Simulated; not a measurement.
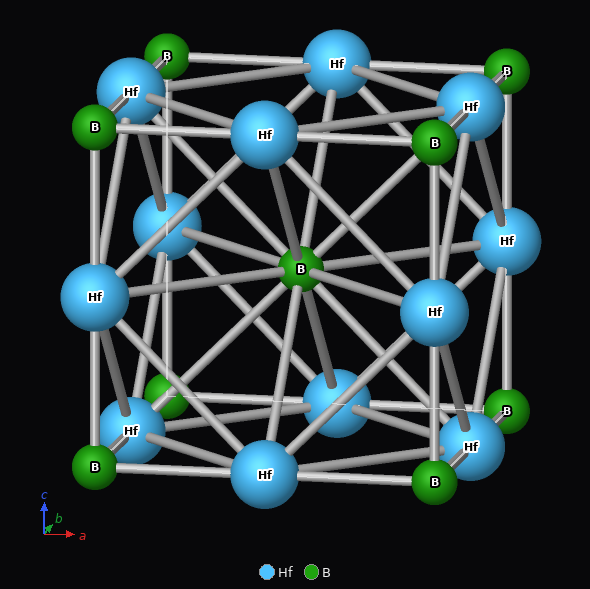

Drawn in the ball-and-stick manner and seen slightly off an axis. The edges of the conventional unit cell are marked. Cell: a = 4.43 Å, b = 4.43 Å, c = 4.43 Å, α = 90.00°, β = 90.00°, γ = 90.00°.

The initial geometry was a structure type filled with these elements by a generator (whether the compound takes this form wasn't checked). Earlier steps of the study may have refined or changed the cell and positions. It was run through an electronic-structure code as a DFT input.

Notes on the structure:

Answer. The compound is Hf₃B₂. Space group: Pm-3m (No. 221). Lattice: primitive cubic. Content of the cell: 3 Hf, 2 B (Z = 1). The neighbours of Hf are eight Hf and six B (about 3.1 Å to Hf, 2.2 to 3.1 Å to B). B takes two kinds of site: 1b with twelve Hf in a cuboctahedral arrangement at about 3.1 Å; 1a with six Hf in an octahedral arrangement at about 2.2 Å. The bonds build a three-dimensional framework.

Run with DFT PBE, scalar-relativistic, plane waves, PAW and these settings: plane waves to 420 eV, k-mesh 8×8×8, Gaussian smearing of 0.1 eV, no spin polarisation.

What is the electronic character?

Answer. No gap: in this calculation bands cross the Fermi level.

How charged are the atoms, by the Bader scheme?

Answer. Hf +1.25 e; B -2.22 to -1.52 e.

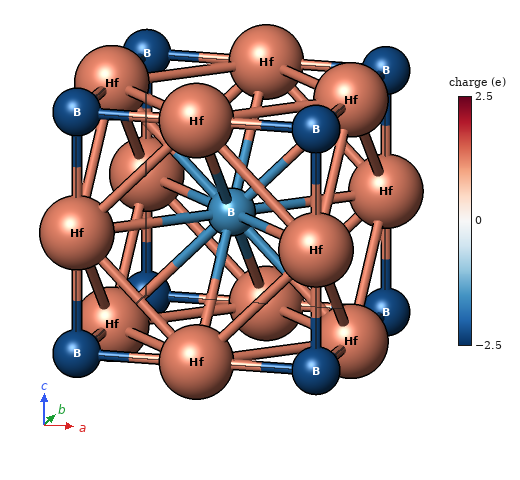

The atoms coloured by those charges. The run's cell of 5 atoms is drawn.

Is this an equilibrium geometry for the method given?

Answer. Yes. All forces vanish to within 0.01 eV/Å. The pressure is 0.0 GPa, close to zero.

The PBE single point behind this (5 atoms in its input) took 42 s (wall time) on one thread of Intel Xeon 6975P-C (Granite Rapids), with a peak memory of 0.54 GiB. Launch command: `dft run input.yaml --threads 1 --pin off --max-ram 2560MiB --backend cpu --events-out ev --progress --plain --runs-dir out`. The host was shared, and the program was a development build.
